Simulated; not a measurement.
System: LaMg3.

The calculation's input:

```
crystal:
  lattice:
    - [4.8276699062, 0.0, 0.0]
    - [0.0, 4.8276699062, 0.0]
    - [0.0, 0.0, 4.8276699062]
  atoms:
    - { symbol: La, position: [0.0, 0.0, 0.0] }
    - { symbol: Mg, position: [0.0, 0.5, 0.5] }
    - { symbol: Mg, position: [0.5, 0.5, 0.0] }
    - { symbol: Mg, position: [0.5, 0.0, 0.5] }
basis:
  ecutwfc: 500
  ecutrho_ratio: 4
kpoints:
  mp_grid: { grid: [8, 8, 8] }
hamiltonian:
  xc: r2scan
scf:
  occupations: { method: gaussian, width: 0.05 }
output:
  forces: true
  stress: true
  eigenvalues: true
  populations: true
  hubbard: { sites: [{ species: La, l: f }] }
  write_density: true
  write_potential: true
  elf: true
  volumetric_format: npy
```

Run with:

```sh
dft run input.yaml --threads 2 --pin off --max-ram 2662MiB --backend cpu --events-out ev --progress --plain --runs-dir out
```

Below, planes, directions and counts refer to the conventional cell (a = 4.83 Å, b = 4.83 Å, c = 4.83 Å, α = 90.00°, β = 90.00°, γ = 90.00°).

Space group Pm-3m; started from the AuCu3 prototype, which need not be the ambient phase; computed without spin polarisation.

All numbers below come from an electronic-structure code, DFT r2SCAN, scalar-relativistic, plane waves, PAW.

Q: What can the converged valence pseudo-density and electron localisation function tell about the bonding?

A: La–Mg (3.41 Å): ρ at the midpoint is about 0.1 e/Å³; the ELF is about 0.15 at the midpoint: no localised pair shows between them.

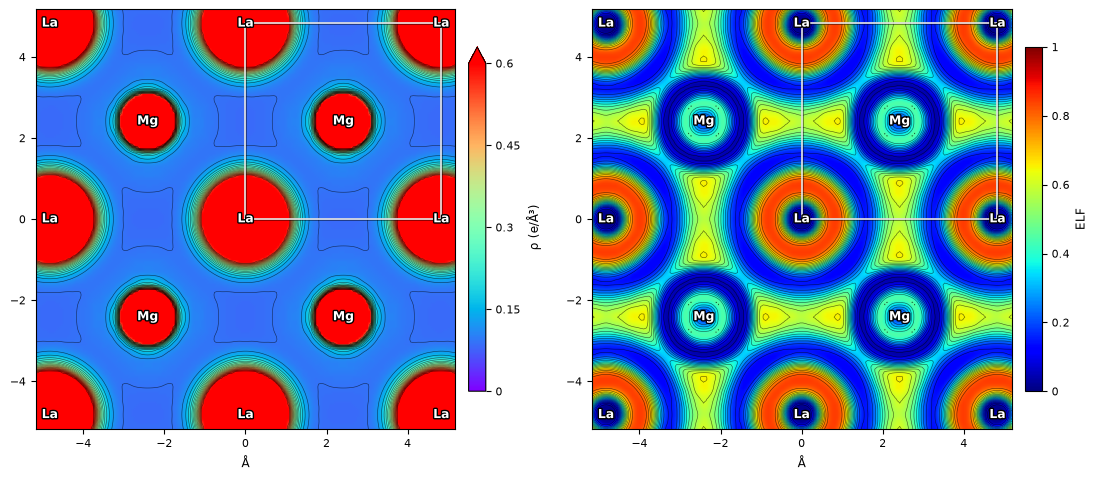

Computed valence pseudo-density and electron localisation function on the (100) plane of the conventional cell, in this order. 

In a PAW calculation such maps are meaningful between the atoms, not at the nuclei.

Cost: a run of the r2SCAN single point behind this (4 atoms in its input) took 8.4 s of wall time on 2 threads of Arm Neoverse V2, with a peak memory of 0.61 GiB. The host was shared, so the time is rough. The program was a development build.
